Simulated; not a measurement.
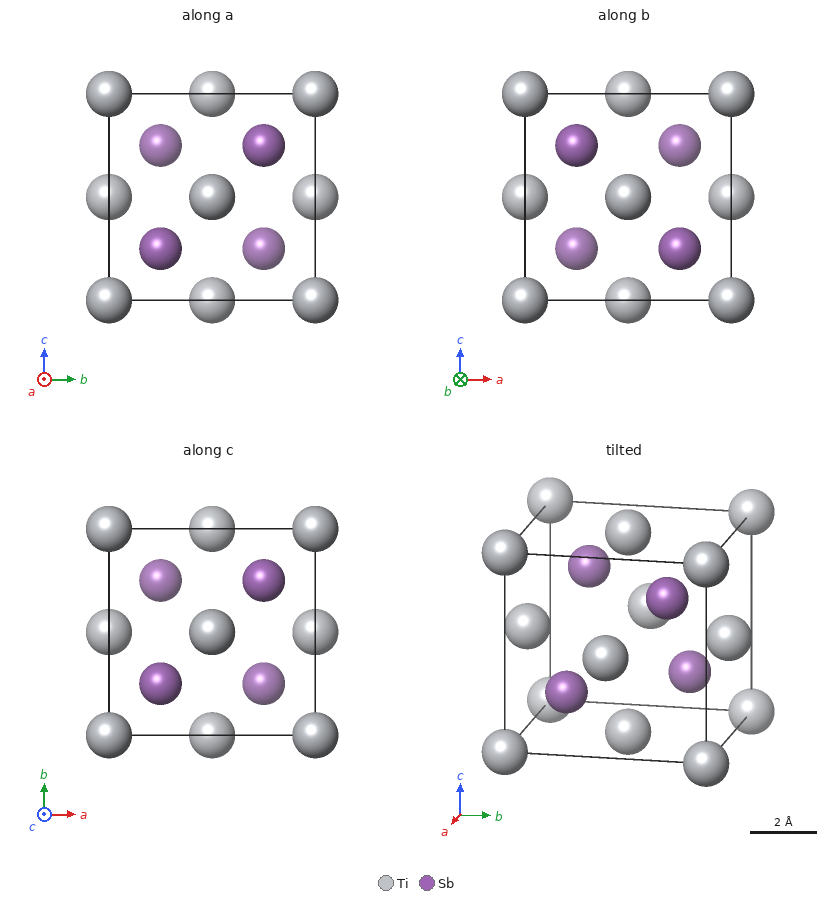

The figure gives a spheres-only picture of the atoms, viewed along the a axis, along the b axis, along the c axis and slightly off an axis. Thin lines show the conventional unit cell, with boundary atoms drawn in all their periodic places.

Lattice parameters: a = 6.3045 Å, b = 6.3045 Å, c = 6.3045 Å, α = 90.000°, β = 90.000°, γ = 90.000°.

> Record the structure as a CIF in P1 with every atom of the cell.

```cif
data_structure
_symmetry_space_group_name_H-M 'P 1'
_symmetry_Int_Tables_number 1
_cell_length_a 6.3045
_cell_length_b 6.3045
_cell_length_c 6.3045
_cell_angle_alpha 90.000
_cell_angle_beta 90.000
_cell_angle_gamma 90.000
_cell_volume 250.58
loop_
_atom_site_label
_atom_site_type_symbol
_atom_site_fract_x
_atom_site_fract_y
_atom_site_fract_z
_atom_site_occupancy
Ti1 Ti 0.0000 0.0000 0.0000 1
Sb1 Sb 0.2500 0.2500 0.7500 1
Ti2 Ti 0.0000 0.5000 0.5000 1
Sb2 Sb 0.2500 0.7500 0.2500 1
Ti3 Ti 0.5000 0.0000 0.5000 1
Sb3 Sb 0.7500 0.2500 0.2500 1
Ti4 Ti 0.5000 0.5000 0.0000 1
Sb4 Sb 0.7500 0.7500 0.7500 1
```

Source of the structure: a structure type filled with these elements by a generator (whether the compound takes this form wasn't checked). The cell was then strained or its atoms displaced on purpose. A calculation with the program used it as input.

Run time: the run behind this (2 atoms in its input) needed 20 s (wall time) on one thread (processor not recorded). Launch command: `dft run input.yaml --threads 1 --pin off --max-ram 2048MiB --backend cpu --events-out ev --progress --plain --runs-dir out`. The program was a development build.
